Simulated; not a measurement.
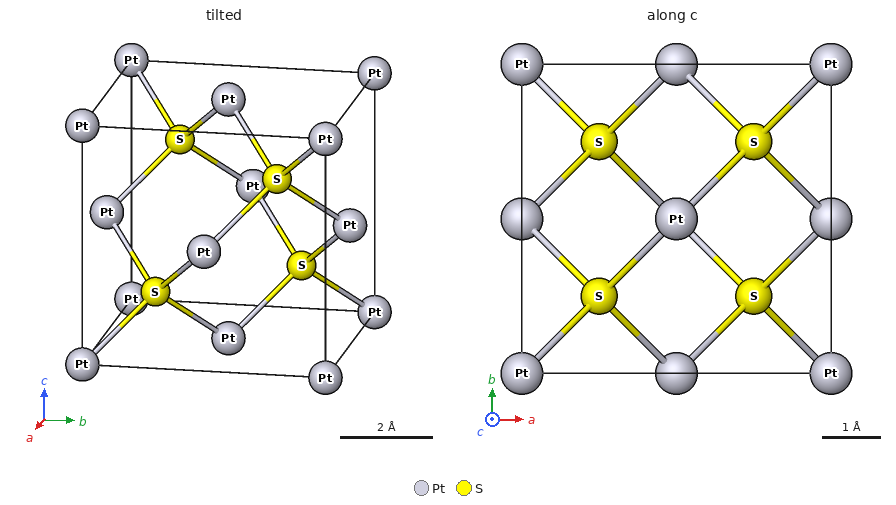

The image is a ball-and-stick drawing of a crystal, viewed slightly off an axis and along the c axis. The edges of the conventional unit cell are marked.

PtS, zinc blende (sphalerite type), space group F-43m (No. 216), a = 5.416 Å, b = 5.416 Å, c = 5.416 Å, α = 90.00°, β = 90.00°, γ = 90.00°. The cell started as a structure type filled with these elements by a generator (whether the compound takes this form wasn't checked). Earlier steps of the study, as a rule a relaxation of our own, may have changed the cell and positions, so they can lie some per cent off the listed ones. It went into a calculation with the program.

This one geometry was computed with an electronic-structure code (DFT, plane waves, PAW) at five levels of theory: PBE, PBEsol, LDA, r2SCAN and PBE with spin-orbit coupling.

### Which level gives the highest pressure at this volume, and what does that say about its equilibrium volume?

Highest: PBE (0.0 GPa) and PBE with spin-orbit coupling (0.1 GPa), which points to the largest equilibrium volume. Lowest, with the smallest volume: LDA (-7.7 GPa). Levels within 0.5 GPa of each other can't be told apart.

### How does the band gap change with the level of theory?

All levels give a metal.

### Collect the results in a table.

| level | cutoff (eV) | k-mesh of the run's cell | gap (eV) | pressure (GPa) | absolute moment (μB/atom) |
| --- | --- | --- | --- | --- | --- |
| PBE | 420 | 10×10×10 | metal | 0.0 | 0.00 |
| PBEsol | 420 | 10×10×10 | metal | -5.1 | 0.00 |
| LDA | 420 | 10×10×10 | metal | -7.7 | 0.00 |
| r2SCAN | 500 | 10×10×10 | metal | -2.9 | 0.00 |
| PBE with spin-orbit coupling | 420 | 10×10×10 | metal | 0.1 | 0.00 |

Gaps are taken on the k-mesh, the band path or extra points of each run.

Cost: 5 timed runs behind this (inputs of 2 atoms) took 3.1 to 52 s of wall time each (median 14 s), on 2 threads of Arm Neoverse V2. Of these: LDA single point, 3.1 s; PBEsol single point, 3.5 s; r2SCAN single point, 14 s; PBE single point with spin-orbit coupling, 52 s. Launch command: `dft run input.yaml --threads 2 --pin off --max-ram 2662MiB --backend cpu --events-out ev --progress --plain --runs-dir out`. The times give a sense of scale, and aren't a controlled comparison. The hosts were shared, so the times are rough. The program was a development build.
